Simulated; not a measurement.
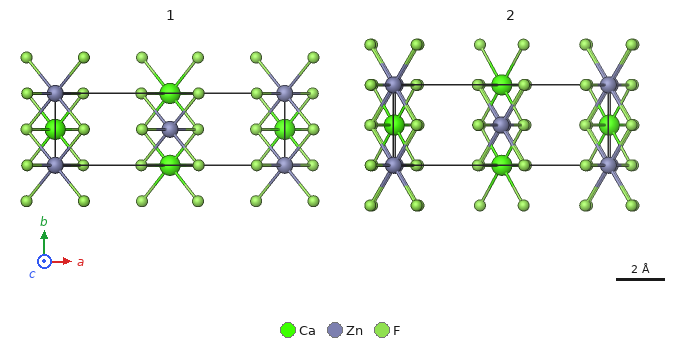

Two geometries of solid CaZnF₄ (built on the CaPbI4-12 type type), drawn at one scale. One is the start of a relaxation, the other its converged end. The picture is a ball-and-stick view of the conventional cell (2 times the calculation's cell), seen along the c axis. Lengths and directions refer to the drawn axes.

These are results of DFT, PBEsol, plane waves, PAW, not measurements. Settings: plane-wave cutoff 420 eV; k-point mesh 8 × 8 × 4; occupations fermi dirac; smearing width 0.03 eV; no spin polarisation; cell and atoms relaxed; force threshold 0.01 eV/Å; at most 120 steps.

Which one is relaxed?

Answer. Structure 2 is the relaxed one. The energy falls by 1.633 eV per cell of the calculation in 12 accepted moves (16 points after the start). The largest force component goes from 2 to 0.00047 eV/Å. Pressure: 11.04 GPa at the start and 0.00 GPa at the end. The SCF was repeated 4 times at an unchanged geometry on a basis and grid sized afresh for the cell, which shifted the energy by 0.134 eV per cell of the calculation at most. The largest moves relative to the cell, 0.28 Å, are those of F atoms. Ca and Zn stay in place. The drawn cell changes as follows: a 10.946 → 10.756 Å (−1.7 %), b 3.009 → 3.367 Å (+11.9 %), c 5.260 → 5.773 Å (+9.7 %), β 118.6° → 123.9°; the volume changes by +14.0 %. Among the contacts that change: Ca–Ca 3.009 → 3.367 Å, Ca–F 2.081 → 2.282 Å, F–Zn 2.140 → 1.995 Å, Ca–F 2.084 → 2.226 Å. Bond angles that change, for instance: F–Zn–F 89.5° → 105.4°, F–Zn–F 90.5° → 74.6°, Zn–F–Zn 89.5° → 105.4°. The space group stays C2/m (No. 12). Cost: 94 s on 2 threads of Arm Neoverse V1 (shared host), peak memory 0.49 GiB.
